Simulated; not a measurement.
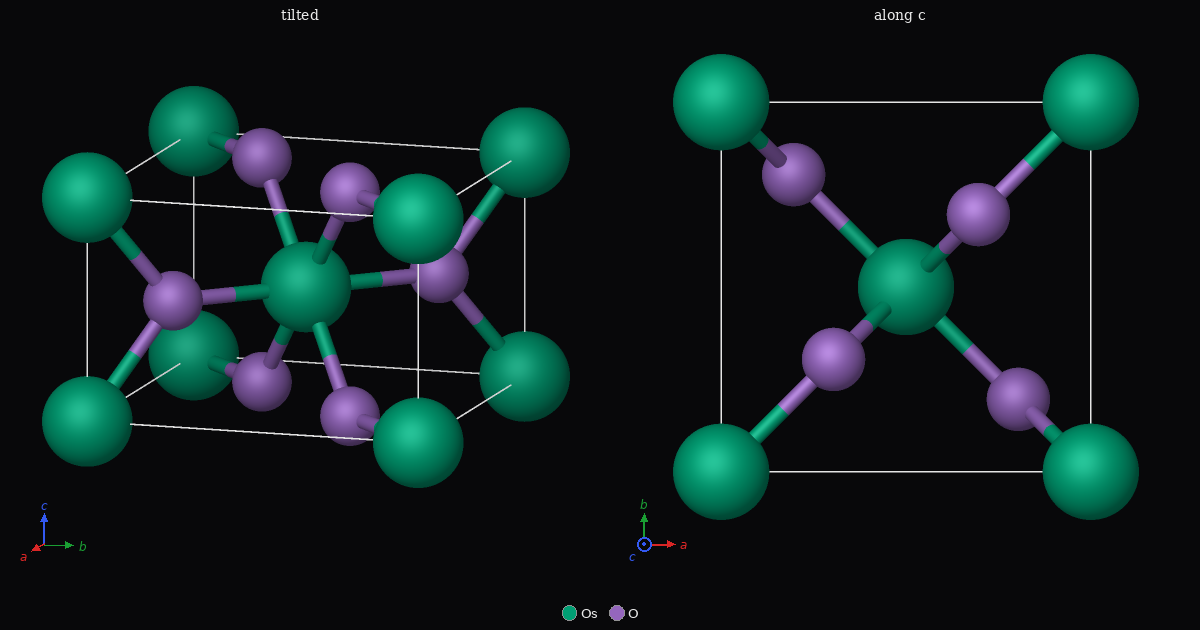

The image is a ball-and-stick drawing of a crystal, viewed slightly off an axis and along the c axis. The edges of the conventional unit cell are marked. Cell: a = 4.56 Å, b = 4.56 Å, c = 3.00 Å, α = 90.00°, β = 90.00°, γ = 90.00°.

Provenance: a generated cell, made by putting these elements into a known structure type (the compound may or may not exist in this form); not relaxed. It went into a calculation with the program.

Summary of the structure:

Answer. The material is OsO2. It belongs to space group P4_2/mnm (No. 136) and has a primitive tetragonal lattice. Prototype: rutile. Counting shared atoms by their share gives 2 Os, 4 O, or 6 atoms. Os is linked to six O in a distorted octahedral arrangement at about 2.0 Å. O bonds to three Os at about 2.0 Å. Some metal-metal contacts may not be counted. The bonds build a three-dimensional framework.

Method used: unnamed code, DFT, PAW plane waves, r2SCAN. It ran with plane-wave cutoff 500 eV, k-points on a 5×5×8 grid, Gaussian smearing of 0.063 eV, collinear spins.

Which atoms carry magnetic moments in this run, and how do they order?

Answer. The state reached is antiferromagnetic. Sizes: Os 0.4 μB; net moment 0.0 μB in the run's cell of 6 atoms.

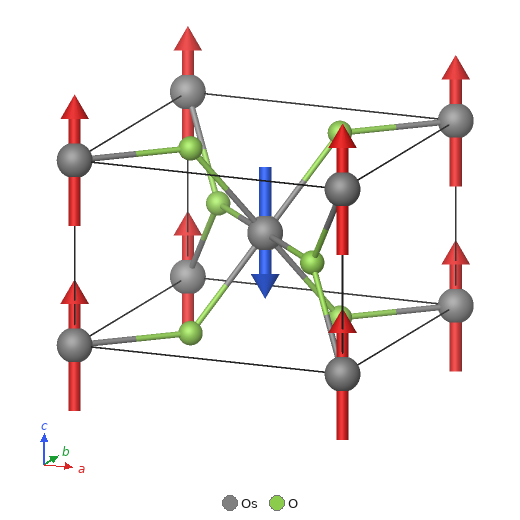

Site moments above 0.25 μB as arrows, small induced ones on non-metal atoms left out (red along the largest or up, blue against, purple across). The run's cell of 6 atoms is drawn.

What is the electronic character?

Answer. No gap: in this calculation bands cross the Fermi level.

What are the atomic charges by Bader's partition?

Answer. Os +2.04 e; O -1.02 e.

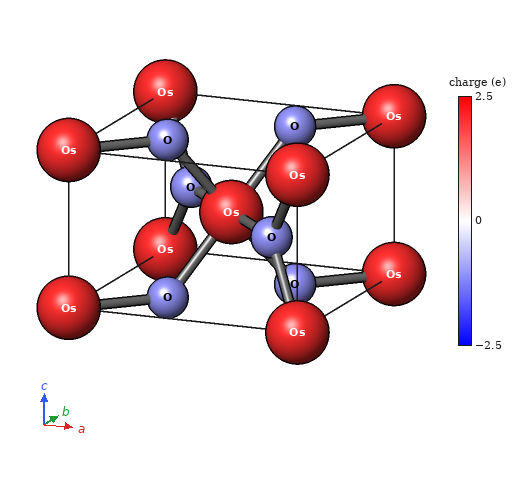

The atoms coloured by those charges. The run's cell of 6 atoms is drawn.

Are forces and stress small enough to call this relaxed?

Answer. No. The largest force is 0.75 eV/Å, on O. The pressure is 13.0 GPa, so the cell would expand. The stress isn't hydrostatic: its largest component is 28.4 GPa in size.

The run behind this (6 atoms in its input) needed 2.6 min of wall time on one thread (processor not recorded). The program was a development build.
